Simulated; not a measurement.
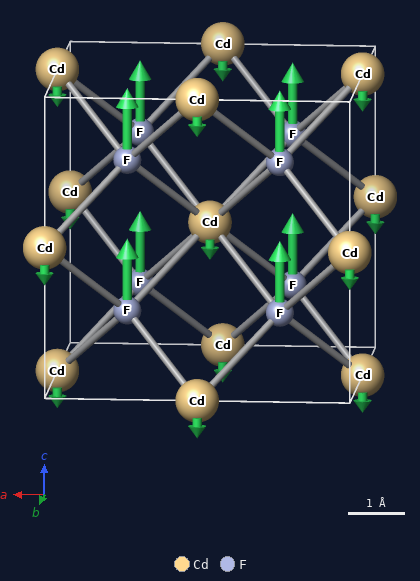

One vibrational mode of solid CdF$_{2}$ (a generated structure) at the zone centre. The green arrows are the displacements of the atoms (eigenvector over the root of the mass), of arbitrary overall length and sign. The picture is a ball-and-stick view of the conventional cell (4 times the calculation's cell), seen from a free direction. Lengths and directions refer to the drawn axes.

Method: DFT PBE, scalar-relativistic, plane waves, PAW. (plane-wave cutoff 420 eV; k-point mesh 8 × 8 × 8; occupations fixed; no spin polarisation)

Frequencies are those without the non-analytic (LO–TO) term.

> Describe the mode and give its frequency.

This is the T₁u mode (triply degenerate; one member of the set is drawn) at 23.9 meV, the lowest optical level, infrared-active by symmetry. The F sublattice moves against the Cd sublattice, along c; the kinetic energy is shared as F 75 %, Cd 25 %. Its infrared intensity is 15 (D/Å)²/amu for the set. The value is the transverse one; the longitudinal partner lies at 358 cm⁻¹.

Cost: the PBE phonon run behind this took 3.2 min of wall time on one thread of Arm Neoverse N1, with a peak memory of 0.6 GiB. The command was `dft run input.yaml --threads 1 --pin off --max-ram 2560MiB --backend cpu --events-out ev --progress --plain --runs-dir out`. The host was shared with other jobs. The program was a development build.
